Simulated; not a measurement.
**CuS: density, localisation and related maps**

```
CELL_PARAMETERS angstrom
3.18856 0.00000 0.00000
-1.59428 2.76137 0.00000
0.00000 0.00000 6.20425
ATOMIC_POSITIONS crystal
Cu 0.00000 0.00000 0.50000
Cu 0.00000 0.00000 0.00000
S 0.33333 0.66667 0.75000
S 0.66667 0.33333 0.25000
```

Space group P6₃/mmc; built by placing these elements on a known structure type; computed pressure about 9 GPa in this cell; computed without spin polarisation.

The calculation used DFT, PAW plane waves, r2SCAN.

Core electrons are frozen (PAW), and the valence fields are smoothed inside the atomic spheres.

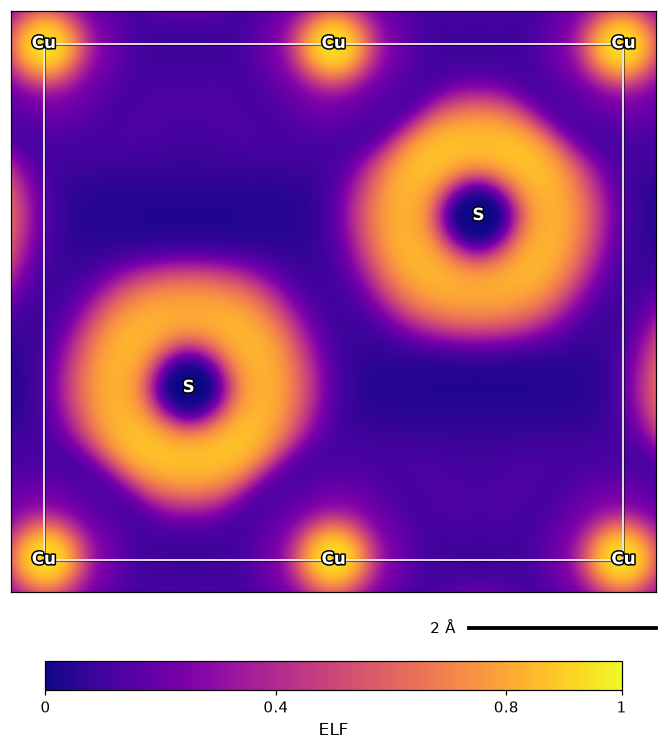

Figure 1. ELF on the (110) plane of the conventional cell.

**What do the fields say about this system?**

- Atoms in the plane: Cu and S.
- Cu–S (2.41 Å): the ELF peaks at about 0.85 in the valence shell of S, 0.8 Å from its nucleus, and is about 0.45 at the midpoint.
- The features right at Cu lie inside the PAW spheres, where the map follows smoothed inner orbitals and isn't to be read closely.

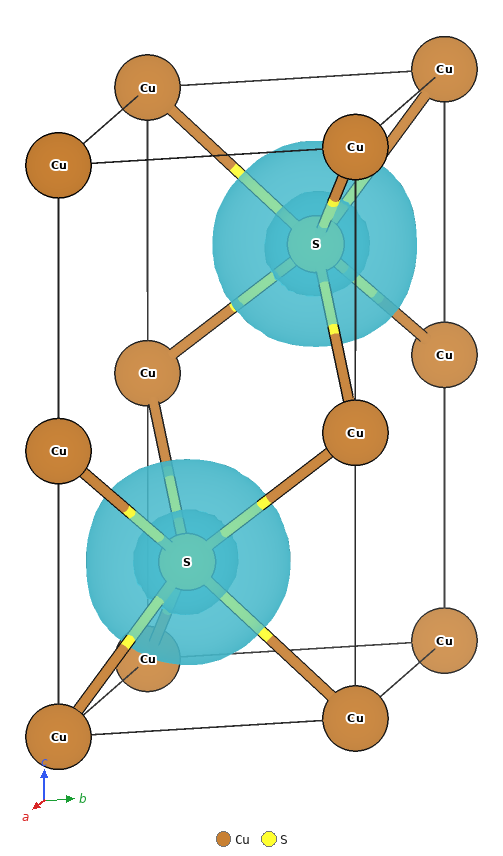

Figure 2. Isosurface of the electron localisation function at 0.7 (cyan), seen slightly off an axis. Core shells are left out. Sticks mark near contacts.

**Describe the localisation domains.**

The ELF exceeds this value in two regions wrapped around S (the valence shell of each), counted in one cell of 4 atoms. Regions shared between cells count once.

**Does the calculation make it a metal, or give it a gap?**

It has no gap at the Fermi level in this calculation; for some compounds with open d or f shells that is a failure of the functional, or of the magnetic order tried, and not a property.

**Which way does charge flow, and how much by Bader's partition?**

Electrons move from Cu towards S. Bader charges: Cu +0.71 and S −0.71 e.

Run time: the run behind this (4 atoms in its input) needed 38 s (wall time) on one thread (processor not recorded). The program was a development build.
